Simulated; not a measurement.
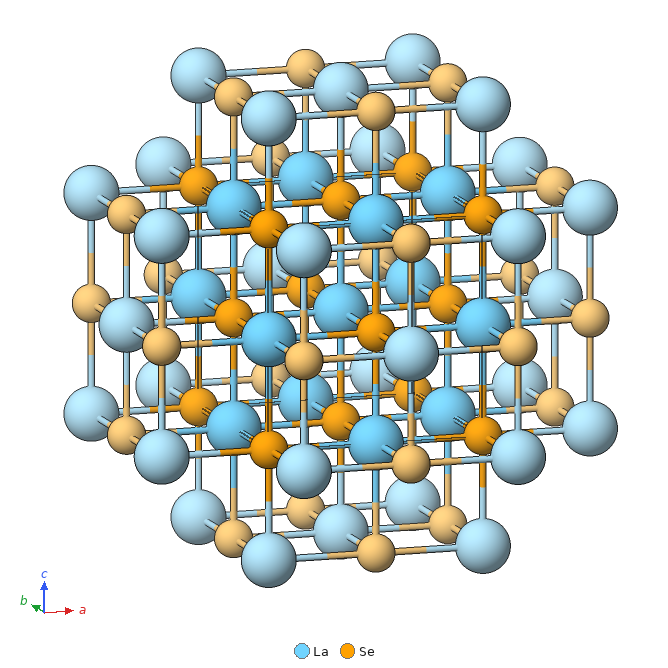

Ball-and-stick drawing of the structure, looking slightly off an axis. Lines trace the edges of the conventional unit cell. The first bonded neighbours in the surrounding cells are also shown, in fainter colours.

Question: What composition does the cell have?

Answer: LaSe. The cell holds 4 La, 4 Se, counting shared atoms by their share.

Question: What is the name of this structure type?

Answer: Rock salt (NaCl type).

Question: How many neighbours does Se have, and of what kind?

Answer: Each Se has six La in an octahedral arrangement.

Question: What surrounds each La atom?

Answer: Each La has six Se in an octahedral arrangement.

Question: What is the topology of the bonding, in broad terms?

Answer: The bonds build a three-dimensional framework.

The structure comes from a structure type known for this compound. Earlier steps of the study may have refined or changed the cell and positions. The program was used for an electronic-structure calculation on it.

Run time: a run of the calculation behind this (2 atoms in its input, 2 SCF iterations) took 41 s (wall time) on 4 threads of AMD EPYC (Zen 3), with a peak memory of 0.87 GiB. The host was shared, and the program was a development build.
